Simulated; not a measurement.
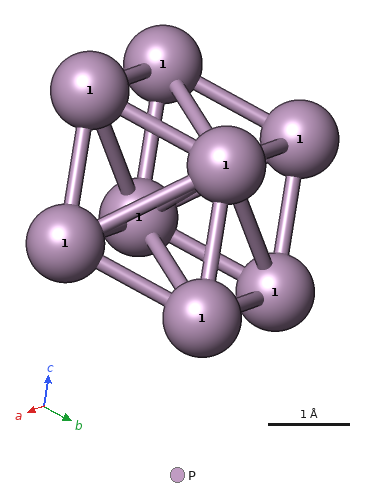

**Figure 1.** The input geometry (ball-and-stick view of the cell of the calculation, seen slightly off an axis; atoms are numbered from 1 in the order of the input). Near neighbours in the crystal (not all of them lie inside the picture): P has 14 P at 1.95 to 2.25 Å.

**Band-structure calculation of P**

The run: band-structure calculation of P (Im-3m, 1 atom in the cell). Method and program: DFT, PBE, all-electron LAPW, scalar-relativistic, no spin polarisation.

Its volume is 0.40 times that of the source entry. It belongs to a series of runs on one base structure; here: volume scaled by 0.4, LAPW. Figures and captions count atoms from 1; the log counts them from 0 in places.

**Input file**
```yaml
crystal:
  lattice:
    - [-1.1241760981, 1.1241760981, 1.1241760981]
    - [1.1241760981, -1.1241760981, 1.1241760981]
    - [1.1241760981, 1.1241760981, -1.1241760981]
  atoms:
    - { symbol: P, position: [0.0, 0.0, 0.0] }
kpoints:
  mp_grid: { grid: [17, 17, 17] }
  band_path:
    path:
      - [0.0, 0.0, 0.0]
      - [0.5, -0.5, 0.5]
      - [0.0, 0.0, 0.5]
      - [0.0, 0.0, 0.0]
      - [0.25, 0.25, 0.25]
      - [0.5, -0.5, 0.5]
      - [0.25, 0.25, 0.25]
      - [0.0, 0.0, 0.5]
    npoints: 8
scf:
  occupations: { method: fermi_dirac, width: 0.1 }
hamiltonian:
  xc: pbe
  pseudopotentials: { kind: all_electron, lapw: { basis_error: 0.001 } }
output:
  forces: true
  stress: true
  eigenvalues: true
  populations: true
  dos: { projected: true, de: 0.2, e_range: [-14, 8] }
```

Command:
```bash
dft run input.yaml --threads 1 --pin off --max-ram 2048MiB --backend cpu --events-out ev --progress --plain --runs-dir out
```

**Log**
```
P: projections on atomic orbitals take those of the free atom 1s2 2s2 2p6 3s2 3p3, of charge +0.00 (hamiltonian.pseudopotentials.projection_atoms)
LAPW: plane waves up to 9.701 Å⁻¹, error target 1.0e-3 eV per atom; small_component_spin mean_spin; P in spheres of 0.974 Å, 13 of its electrons in bands, Dirac shells [] (how accurate: hamiltonian.pseudopotentials.lapw.basis_error, Limitations)
Engine: dft, x86_64-unknown-linux-gnu
Pseudopotentials: kind: all_electron
Pseudopotential: P, LAPW, valence charge 13, lapw/all_electron/scalar/gaussian/P, Koelling and Harmon's equation, gaussian nucleus
Functional definition: PBE
  parameter kappa = 0.804
  parameter beta = 0.06672455060314922
  exchange = pbe_x(kappa = kappa, mu = beta*pi^2/3)
  correlation = pbe_c(beta = beta)
Crystal: 1 atoms, lattice volume = 5.683 Å³
Basis set: ecut = 358.5543546700557 eV, 87 PW (Γ), exchange–correlation at level 2
Bands: 11, of which v1, the nominal top of the filled ones, is band 7 counted from 1 (6 counted from 0)
Symmetry: 48 space group operations
Space group: Im-3m (ITA 229), of the structure as read, at distance tolerance 1.8e-5 Å
k-points: 165 of 4913
Non-local potential: P, projectors of the file, none
Initial density: superposition of atomic densities (chi_scale 0.1, normalization cell)
Initial wavefunctions: plane waves of lowest kinetic energy (no species holds an atomic orbital)
Functional: x = pbe(κ = 0.804, μ = 0.2195149727645171), c = pbe(β = 0.06672455060314922)
iter 1 solved again at ethr=1.58e-4 eV; its pass at ethr=1.00e-1 eV (dr2=2.05e-2 eV) is discarded
SCF iter   1: F=—  HF=-9301.274792 eV  |F-HF|=—  |Δ(HF+E_count)|=         —  Δρ=4.00e-2  dr2=2.05e-2  ethr=1.58e-4  ⟨swp⟩=3.3  Hψ=13726  notcnv=0
preconditioner: auto → none  [metal: Δε(μ)=0.138 eV  Ē_g=27.191 eV  σ=0.100 eV  W_gap=0.32  n_scr=0 (ndim 8)  ℏωp=34.8 eV  f_vac=0.000  D(μ)=0.23/eV (n_scr^D=0)]
SCF iter   2: F=—  HF=-9301.250134 eV  |F-HF|=—  |Δ(HF+E_count)|=   2.47e-2  Δρ=2.03e-2  dr2=5.56e-3  ethr=1.58e-4  ⟨swp⟩=2.0  Hψ=4558  notcnv=0
iter 3 solved again at ethr=3.19e-7 eV; its pass at ethr=4.28e-5 eV (dr2=4.14e-5 eV) is discarded
SCF iter   3: F=—  HF=-9301.245356 eV  |F-HF|=—  |Δ(HF+E_count)|=   4.78e-3  Δρ=1.57e-3  dr2=4.13e-5  ethr=3.19e-7  ⟨swp⟩=2.0  Hψ=8002  notcnv=0
SCF iter   4: F=—  HF=-9301.245359 eV  |F-HF|=—  |Δ(HF+E_count)|=         —  Δρ=1.83e-4  dr2=6.82e-7  ethr=3.18e-7  ⟨swp⟩=2.0  Hψ=4410  notcnv=0
the basis was enlarged: its passes take 191.2 KiB over the memory plan, 1 of 1 planned eigensolver slots
SCF iter   5: F=-9301.245359 eV  HF=-9301.245359 eV  |F-HF|=3.13e-10  |Δ(HF+E_count)|=   1.39e-7  Δρ=8.83e-7  dr2=7.03e-12  ethr=5.25e-9  ⟨swp⟩=2.0  Hψ=4410  notcnv=0
SCF 1 converged in 5 iterations: F = -9301.245359 eV  dr2 = 7.03e-12
NSCF: frozen V_eff on 57 k-points
SCF converged after 5 iterations
Free energy (F): -9301.245359 eV
Harris-Foulkes:  -9301.245359 eV  (|F-HF|=3.13e-10)
Internal energy: -9301.237912 eV  (E = F + TS)
E sigma→0 (E₀):  -9301.241636 eV
Entropy (-TS):   -0.007447 eV (-7.447 meV/atom)
Fermi energy:    35.678284 eV
--- Per-component energies (eV) ---
  E_band       = -657.086050
  E_kinetic    = 9395.105326
  E_xc         = -645.874471
  E_electrostatic = -18050.468767  (all electrons and nuclei)
  E_smearing   = -0.007447  (= −TS)
  E_closure    = 0.000000  (closes the sum)
  E_atoms      = -9303.624264  (free atoms, spherical and without spin; not in F)
  Σ components = -9301.245359   (vs F -9301.245359, Δ=0.00e0)
  Basis errors (estimates in eV, not in F): energy 4.2e-4 per atom: plane waves 3.8e-4 (2.0e-4 summed), levels above the bands 2.7e-102, relativity 2.1e-8, radial functions 3.9e-5, core shells 2.3e-14; eigenvalues (radial functions only) 1.4e-5; not estimated: angular momenta, meshes, grids; target (lapw.basis_error) 1.0e-3; muffin-tin radii P 0.974 Å
--- Forces (eV/Å), atoms counted from 1 ---
  atom   1  P     -0.00000000     0.00000000     0.00000000
  max |Σ_I F_I| component: 9.86e-32 eV/Å
--- Stress (GPa, compression-positive) ---
      582.396628       0.000000       0.000000
        0.000000     582.396628      -0.000000
        0.000000      -0.000000     582.396628
  P = ⅓ Tr σ = 582.3966 GPa (5823.966 kbar)
--- Band table (eV; the first three rows and the last of 165) ---
  k-point 0: bands = ["-134.3047", "-84.6605", "-84.6605", "-84.6605", "5.9668", "50.5454", "50.5454", "50.5454", "57.4046", "57.4046", "58.7106"]
  k-point 1: bands = ["-134.3034", "-84.6651", "-84.6621", "-84.6604", "6.1601", "49.0821", "49.8657", "50.0605", "55.8865", "56.0349", "59.0105"]
  k-point 2: bands = ["-134.2996", "-84.6782", "-84.6668", "-84.6603", "6.7386", "45.3652", "48.3058", "48.9792", "54.0875", "54.7112", "59.3560"]
  k-point 164: bands = ["-134.2367", "-84.7624", "-84.7617", "-84.7617", "28.6676", "31.1651", "31.1651", "31.3818", "33.6544", "45.0715", "72.3886"]
--- Löwdin populations: 1 site ---
  site symbol       q [e]
     0      P     14.6164
  spilling = 0.025576 (of n_electrons = 15.000000)
```

**File populations.tsv**
```
# site	symbol	l	j	q
# orbitals = lowdin
# n_electrons = 15.000000
# spilling = 0.025576
# projection_atom_P: 1s2 2s2 2p6 3s2 3p3
0	P	0_1S	-	1.999691
0	P	0_2S	-	1.977972
0	P	0_3S	-	1.289161
0	P	1_2P	-	5.992227
0	P	1_3P	-	3.357313
```

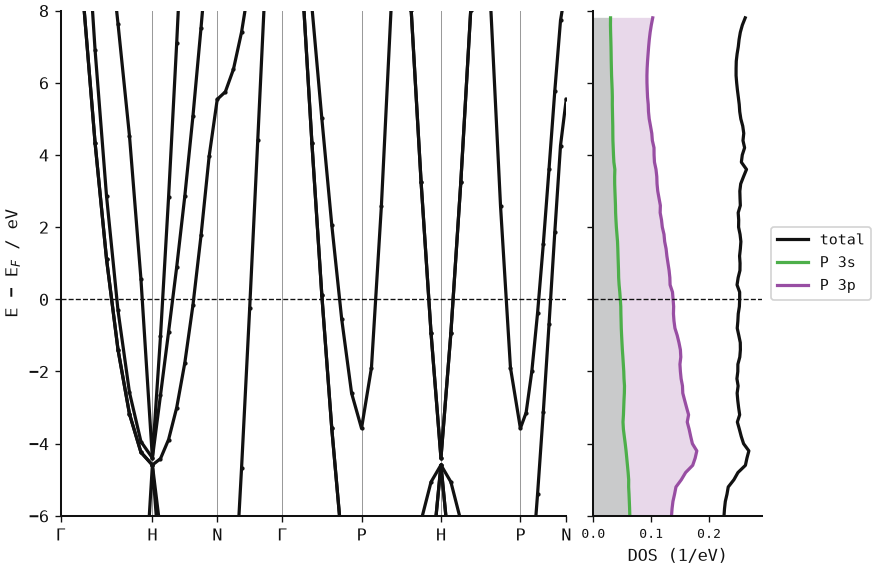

**Figure 2.** Band structure along Γ–H–N–Γ–P–H–P–N and density of states (projected on atomic shells), with energies from the Fermi level. Bands cross the Fermi level: a metal at this level of theory.

**Key numbers**

| quantity | value |
| --- | --- |
| outcome | converged |
| space group (tolerance 0.01 Å) | Im-3m (229) |
| electrons in bands (core shells apart) | 13 |
| free energy | −9301.2454 eV |
| Fermi energy | 35.678 eV |
| pressure | 582.40 GPa |
| electronic character | metal |
| largest force (length of the vector) | under 0.001 eV/Å |
| hardware | 1 thread of Intel Xeon (Sapphire Rapids), 64 GiB of memory available, shared host |
| wall time | 5.8 s |
| peak memory | 0.27 GiB |

**Remarks**

The cell is under a pressure of 582 GPa at this level, so it is not at its equilibrium volume.
